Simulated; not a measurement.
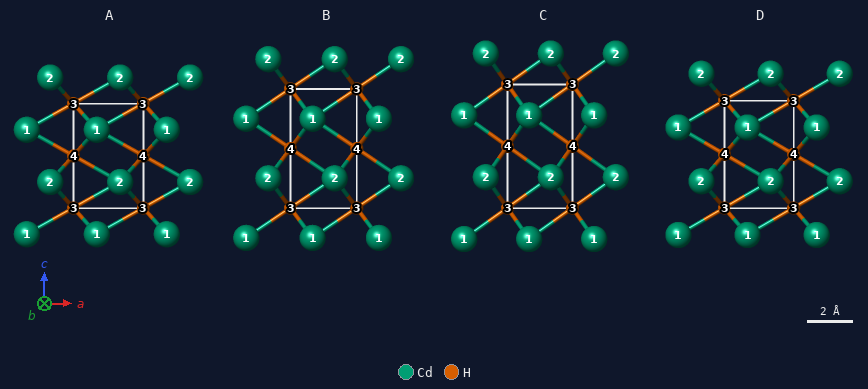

4 geometries from one relaxation of crystalline CdH (a generated structure, set up in P6_3/mmc), in shuffled order. A ball-and-stick model of the cell of the calculation, seen along the b axis.

These are results of DFT PBE, scalar-relativistic, plane waves, PAW, not measurements. Set-up: plane-wave cutoff 420 eV; k-point mesh 18 × 18 × 8; occupations gaussian; smearing width 0.1 eV; no spin polarisation; cell and atoms relaxed; force threshold 0.01 eV/Å; at most 80 steps.

Q: Put them in the order of the run, from the start to the converged end.

A: C, B, D, A. They are steps 0, 3, 5, 12, at +0.141 eV per cell of the calculation, +0.119 eV per cell of the calculation, +18.2 meV per cell of the calculation relative to the last. The atoms keep their places relative to the cell (all moves are under 0.005 Å). The drawn cell changes as follows: a = b 3.384 → 3.642 Å (+7.6 %), c 5.575 → 4.710 Å (−15.5 %); the volume changes by −2.1 %. Some distances before and after: Cd1–H3 2.400 → 2.410 Å. The space group stays P6_3/mmc (No. 194). Over 9 accepted moves (12 points after the start) the energy falls by 0.141 eV per cell of the calculation. All forces vanish by symmetry, so only the cell relaxes. The pressure goes from 0.08 to 0.00 GPa. The line search rejected the trial step at point 6 of the run, counted from 0. At 2 points the geometry stayed and the basis and grid were re-selected for the new cell (energy shift of 2.1 meV per cell of the calculation at most each time).

The PBE cell relaxation behind this (4 atoms in its input) took 72 s of wall time on one thread of Intel Xeon 6975P-C (Granite Rapids), with a peak memory of 0.54 GiB. The command was `dft run input.yaml --threads 1 --pin off --max-ram 2048MiB --backend cpu --events-out ev --progress --plain --runs-dir out`. The host was shared, so the time is rough. The program was a development build.
